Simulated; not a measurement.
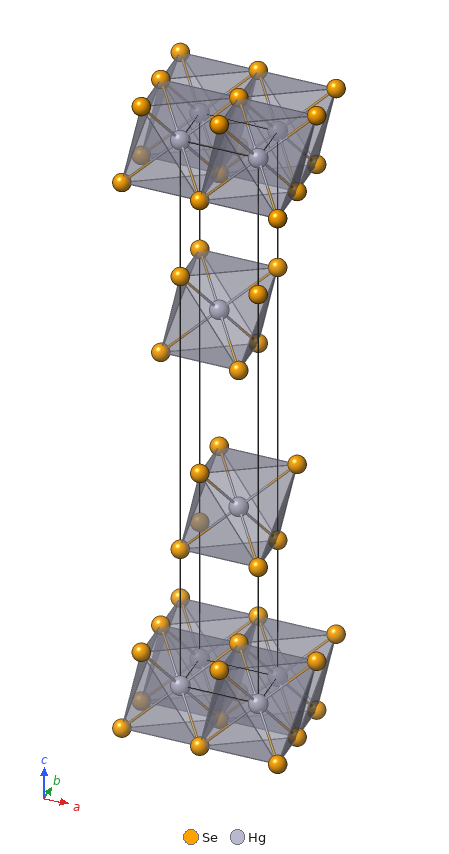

The crystal in a polyhedral representation, seen slightly off an axis. The lines enclose the conventional unit cell; boundary atoms appear with their images. Some neighbours outside the box are added. Cell: a = 3.65 Å, b = 3.65 Å, c = 20.05 Å, α = 90.00°, β = 90.00°, γ = 120.00°.

What is drawn is a generated cell, made by putting these elements into a known structure type (the compound may or may not exist in this form); it hasn't been relaxed. It went into a calculation with the program.

**What is this?**

Its composition is HgSe2. It belongs to space group R-3m (No. 166) and has a rhombohedral (trigonal R) lattice. Prototype: cadmium chloride (CdCl₂) type. Counting shared atoms by their share gives 3 Hg, 6 Se, or 9 atoms. The polyhedra are HgSe6 octahedra; they share edges. Each Se atom is coordinated by three Hg in a trigonal pyramidal arrangement at about 2.7 Å. The coordination shell of Hg holds six Se in a distorted octahedral arrangement at about 2.7 Å.

Theory: DFT, PAW plane waves, HSE06, spin-orbit. Numerical settings: a basis cut at 420 eV, k-points about 0.50 Å⁻¹ apart, Fermi-Dirac smearing of 0.017 eV, no moments seeded, so the run stays non-magnetic, spinor wavefunctions.

**What is the band gap, if any?**

No gap: in this calculation bands cross the Fermi level.

**How are the electrons shared out in a Bader analysis?**

Hg +0.40 e; Se -0.20 e.

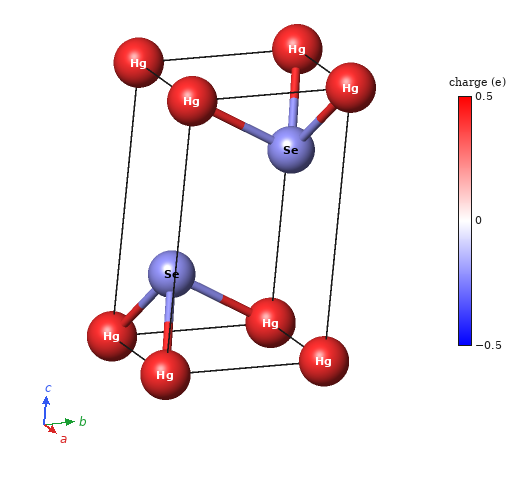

The atoms coloured by those charges. The run's cell of 3 atoms is drawn, so axes and origin can differ from the first picture.

**Does this geometry sit at a stationary point of the energy?**

No. The largest force is 0.13 eV/Å, on Se. The pressure is 1.5 GPa, so the cell would expand.

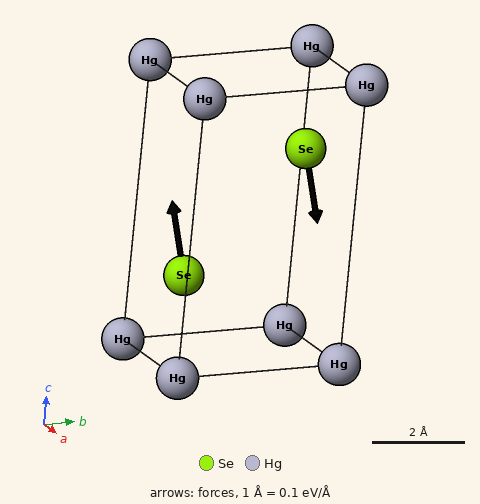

The forces as arrows. The run's cell of 3 atoms is drawn, so axes and origin can differ from the first picture.

The run behind this (3 atoms in its input) took 4.3 min of wall time on 2 threads of Arm Neoverse V1. The command was `dft run input.yaml --threads 2 --pin off --max-ram 5120MiB --backend cpu --events-out ev --progress --plain --runs-dir out`. The host was shared, and the program was a development build.
